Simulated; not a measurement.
Ga16P15N

Input file:

```
crystal:
  lattice:
    - [-5.3778774722, 5.3778774722, -5.3778774722]
    - [5.3778774722, 5.3778774722, 5.3778774722]
    - [5.3778774722, -5.3778774722, -5.3778774722]
  atoms:
    - { symbol: Ga, position: [0.25, 0.031879514, 0.75] }
    - { symbol: Ga, position: [0.031879514, 0.25, 0.75] }
    - { symbol: Ga, position: [0.5048399405, 0.0027936534, 0.5027936534] }
    - { symbol: Ga, position: [0.7520462871, 0.4972063466, 0.75] }
    - { symbol: Ga, position: [0.25, 0.25, 0.531879514] }
    - { symbol: Ga, position: [0.4972063466, 0.7520462871, 0.75] }
    - { symbol: Ga, position: [0.0027936534, 0.5048399405, 0.5027936534] }
    - { symbol: Ga, position: [0.7479537129, -0.0048399405, 0.2479537129] }
    - { symbol: Ga, position: [0.4972063466, 0.25, 0.2520462871] }
    - { symbol: Ga, position: [0.7479537129, 0.7479537129, 0.4951600595] }
    - { symbol: Ga, position: [0.0027936534, 0.0027936534, 0.0048399405] }
    - { symbol: Ga, position: [0.25, 0.4972063466, 0.2520462871] }
    - { symbol: Ga, position: [-0.0048399405, 0.7479537129, 0.2479537129] }
    - { symbol: Ga, position: [0.7520462871, 0.25, -0.0027936534] }
    - { symbol: Ga, position: [0.468120486, 0.468120486, -0.031879514] }
    - { symbol: Ga, position: [0.25, 0.7520462871, -0.0027936534] }
    - { symbol: "N", position: [0.25, 0.25, 0.75] }
    - { symbol: P, position: [0.0042913732, 0.4948357692, 0.75] }
    - { symbol: P, position: [0.4948357692, 0.25, 0.5042913732] }
    - { symbol: P, position: [0.75, 0.75, 0.75] }
    - { symbol: P, position: [0.25, 0.4948357692, 0.5042913732] }
    - { symbol: P, position: [0.4948357692, 0.0042913732, 0.75] }
    - { symbol: P, position: [0.0051642308, 0.759455604, 0.5051642308] }
    - { symbol: P, position: [0.75, 0.25, 0.25] }
    - { symbol: P, position: [0.4957086268, 0.4957086268, 0.240544396] }
    - { symbol: P, position: [0.759455604, 0.0051642308, 0.5051642308] }
    - { symbol: P, position: [0.0042913732, 0.25, -0.0051642308] }
    - { symbol: P, position: [0.25, 0.75, 0.25] }
    - { symbol: P, position: [0.0051642308, 0.0051642308, 0.259455604] }
    - { symbol: P, position: [0.740544396, 0.4957086268, -0.0042913732] }
    - { symbol: P, position: [0.4957086268, 0.740544396, -0.0042913732] }
    - { symbol: P, position: [0.25, 0.0042913732, -0.0051642308] }
basis:
  ecutwfc: 420
kpoints:
  mp_grid: { grid: [4, 4, 4] }
hamiltonian:
  xc: pbesol
scf:
  occupations: { method: gaussian, width: 0.02 }
output:
  forces: true
  stress: true
  eigenvalues: true
  write_density: true
  write_potential: true
  elf: true
  volumetric_format: npy
relax:
  adjacent_minimum: "off"
  f_tol: 0.005
  max_steps: 80
  cell: { stress_tol: 0.05 }
```

Run with:

```sh
dft run input.yaml --threads 8 --pin off --max-ram 22528MiB --backend cpu --events-out ev --progress --plain --runs-dir out
```

Below, planes, directions and counts refer to the conventional cell (a = 10.76 Å, b = 10.76 Å, c = 10.76 Å, α = 90.00°, β = 90.00°, γ = 90.00°).

The fields are those of the relaxed geometry.

Space group I-43m; a generated structure, not necessarily the stable one.

Theory: DFT PBEsol, scalar-relativistic, plane waves, PAW.

The density is the valence pseudo-density of a PAW calculation; it isn't the true density close to the nuclei.

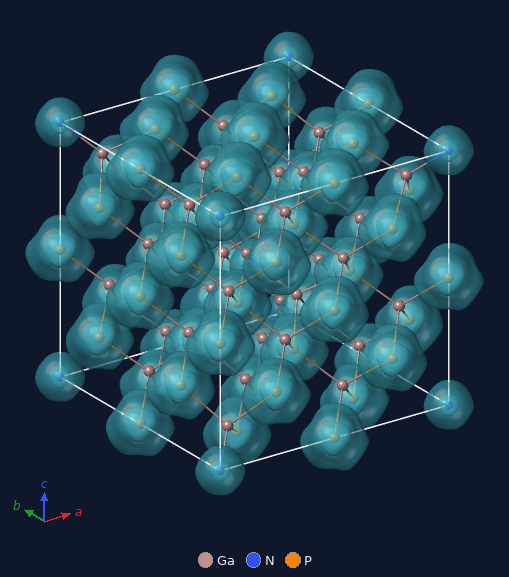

Figure 1. Isosurface of the ELF at 0.65 (cyan), seen at an oblique angle. Only the valence region is drawn (cores and ρ < 0.01 e/Å³ removed). Sticks mark near contacts.

What do the ELF domains correspond to?

The surface consists of 30 regions on P in which the atom's valence shell and bonds are merged and two regions wrapped around N (the valence shell of each), counted in one cell of 64 atoms. Regions shared between cells count once.


Ga–N (2.03 Å): the ELF peaks at about 0.85 in the valence shell of N, 0.7 Å from its nucleus, and is about 0.45 at the midpoint. Ga–P (2.33 Å): the ELF peaks at about 0.90 in the valence shell of P, 0.7 Å from its nucleus, and is about 0.75 at the midpoint.

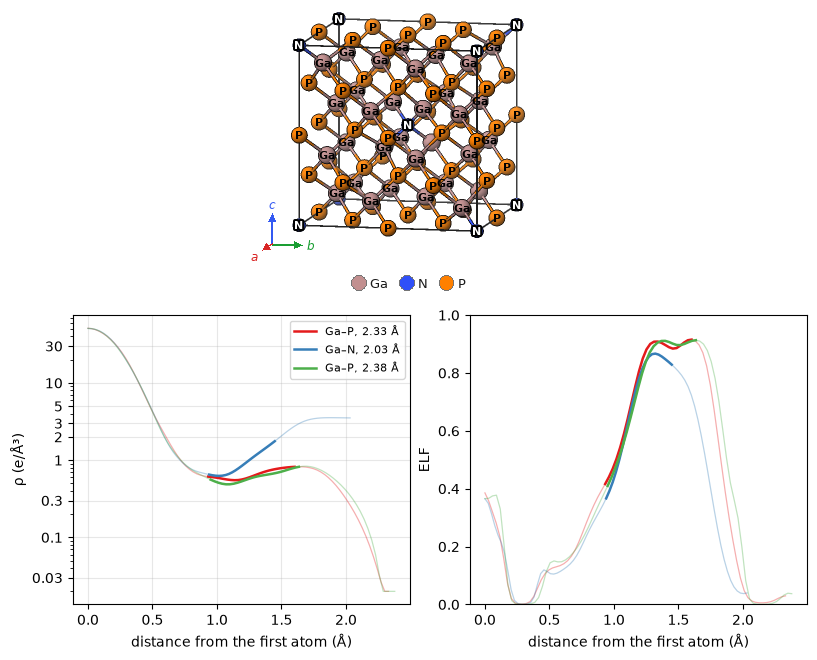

Figure 2. Valence pseudo-density and ELF along straight lines between neighbouring atoms. Thin, pale parts lie inside the atomic spheres. The structure is drawn too.

Compare the contacts.

Ga–P (2.33 Å): the density is about 0.55 e/Å³ at the midpoint; the ELF peaks at about 0.90 in the valence shell of P, 0.7 Å from its nucleus, and is about 0.75 at the midpoint.
Ga–N (2.03 Å): the density is about 0.63 e/Å³ at the midpoint; the ELF peaks at about 0.85 in the valence shell of N, 0.7 Å from its nucleus, and is about 0.45 at the midpoint.
Ga–P (2.38 Å): ρ is about 0.53 e/Å³ halfway; the ELF peaks at about 0.90 in the valence shell of P, 0.7 Å from its nucleus, and is about 0.75 at the midpoint.

Metal or insulator at this level of theory?

It is gapped, with a Kohn–Sham gap of 0.95 eV at the computed k-points, an upper bound to the gap of this method.

Timing: a run of the PBEsol cell relaxation behind this (32 atoms in its input) took 70 s on 8 threads of Arm Neoverse V2, with a peak memory of 3.4 GiB. The host was shared, so the time is rough. The program was a development build.
